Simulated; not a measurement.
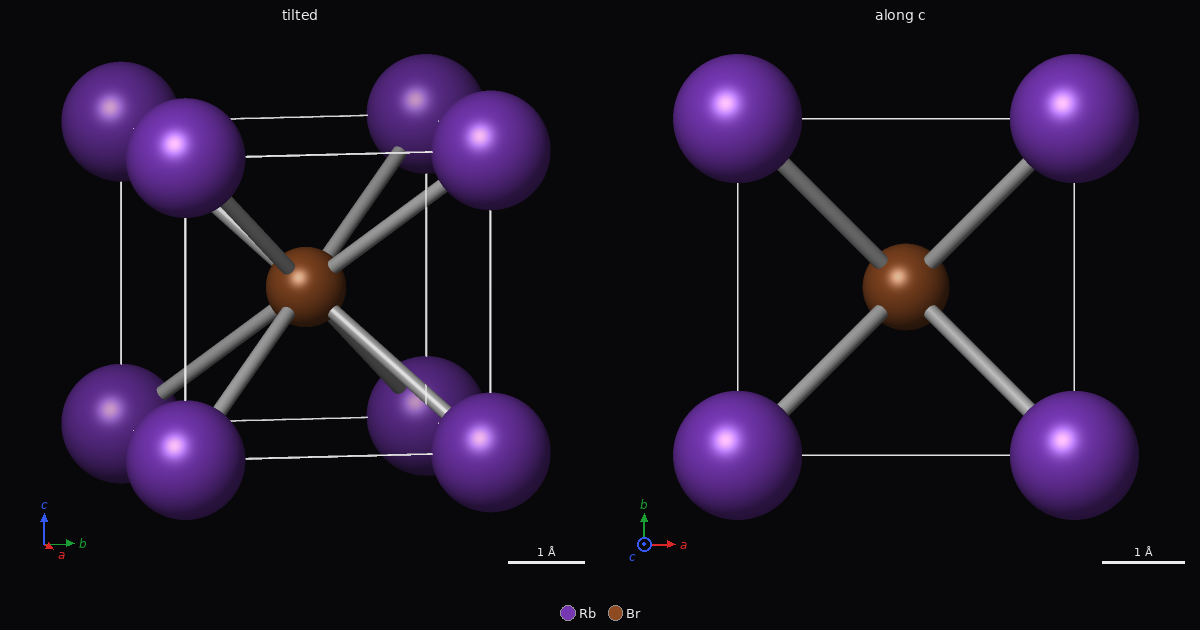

This ball-and-stick model is shown slightly off an axis and along the c axis. The wireframe shows the conventional unit cell.

RbBr, space group P4/mmm (No. 123), a = 4.128 Å, b = 4.128 Å, c = 4.025 Å, α = 90.00°, β = 90.00°, γ = 90.00°. The cell started as a structure type filled with these elements by a generator (whether the compound takes this form wasn't checked). The cell was then strained or its atoms displaced on purpose. An electronic-structure calculation with the program was run on it.

This one geometry was computed with an electronic-structure code (DFT, plane waves, PAW) at three levels of theory: HSE06, PBE and r2SCAN. It was relaxed with r2SCAN and then strained.

Question: How does the band gap change with the level of theory?

Answer: PBE: a gap of 4.08 eV, indirect; r2SCAN: a gap of 4.83 eV, indirect; HSE06: a gap of 5.26 eV, indirect.

Question: Collect the results in a table.

Answer:
| level | cutoff (eV) | k-mesh of the run's cell | gap (eV) | pressure (GPa) |
| --- | --- | --- | --- | --- |
| HSE06 | 420 | 4×4×4 | 5.26 | 0.9 |
| PBE | 420 | 6×6×6 | 4.08 | 1.3 |
| r2SCAN | 500 | 6×6×6 | 4.83 | 0.5 |

Gaps are taken on the k-mesh, the band path or extra points of each run.

Wall-clock times with 2 atoms in the input: PBE single point, 0.69 s; r2SCAN single point, 1.5 s; HSE06 single point, 13 s. They ran on 4 threads (processor not recorded). Launch command: `dft run input.yaml --threads 4 --pin off --max-ram 3686MiB --backend cpu --events-out ev --progress --plain --runs-dir out`. The times give a sense of scale, and aren't a controlled comparison. The program was a development build.
